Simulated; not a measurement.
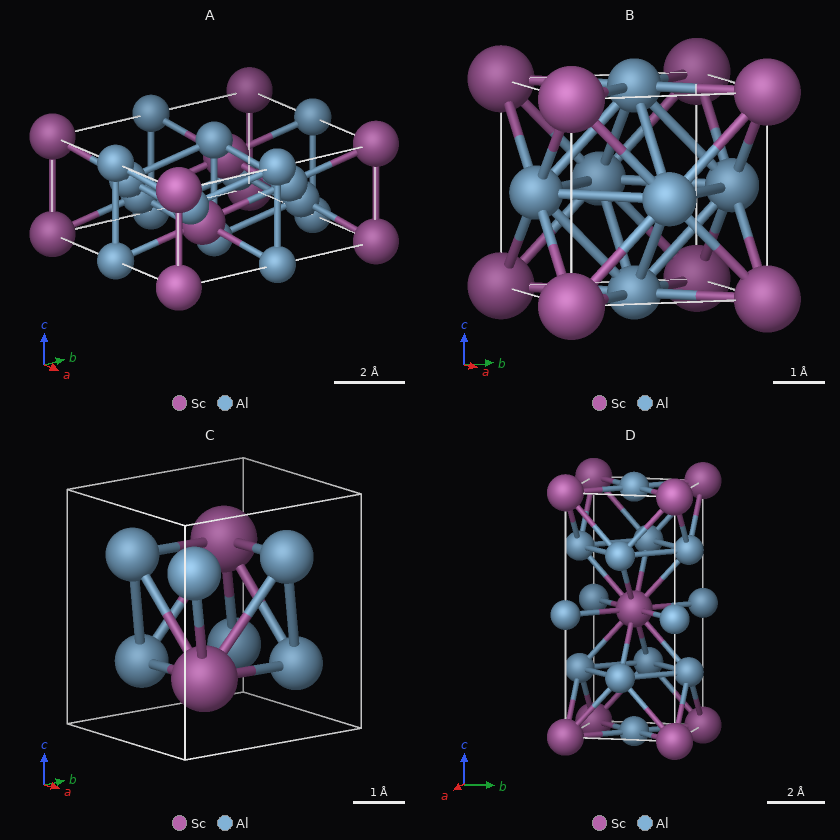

Four structures of ScAl3, each relaxed to rest (conventional cells in solid outline, small ones repeated, each panel with its own scale). Method: DFT PBE, scalar-relativistic, plane waves, PAW, without spin polarisation.

> What are the structures shown?

A: 12 atoms a cell on a rhombohedral (trigonal R) lattice, R-3m; B: Cu₃Au (L1₂) type, Pm-3m; C: 8 atoms a cell on a primitive hexagonal lattice, P6_3/mmc; D: 8 atoms a cell on a body-centred tetragonal lattice, I4/mmm.

> Which of these is lowest in energy, and how far above it do the others lie?

B, then C (+50 meV/atom), D (+90 meV/atom) and A (+291 meV/atom), energies at zero smearing.

> Collect the results in a table.

| panel | structure | E − E(lowest) (meV/atom) | volume (Å³/atom) | gap (eV) |
| --- | --- | --- | --- | --- |
| B | Pm-3m | 0 | 17.3 | metal |
| C | P6_3/mmc | 50 | 17.5 | metal |
| D | I4/mmm | 90 | 17.8 | metal |
| A | R-3m | 291 | 18.0 | metal |

Some of these may be structure types tried for this composition rather than known phases, and the most stable form need not be among them. Gaps are taken on the k-mesh, the band path or extra points of each run.

Wall time of the runs: PBE single point (3 runs, 4 to 8 atoms), 38 s to 3 min each; PBE cell relaxation (4 atoms), 4.2 min. They ran on one thread of AMD EPYC (Zen 3) or Intel Xeon Platinum 8259CL (Skylake/Cascade Lake). This isn't a like-for-like benchmark. The hosts were shared with other jobs. The program was a development build.
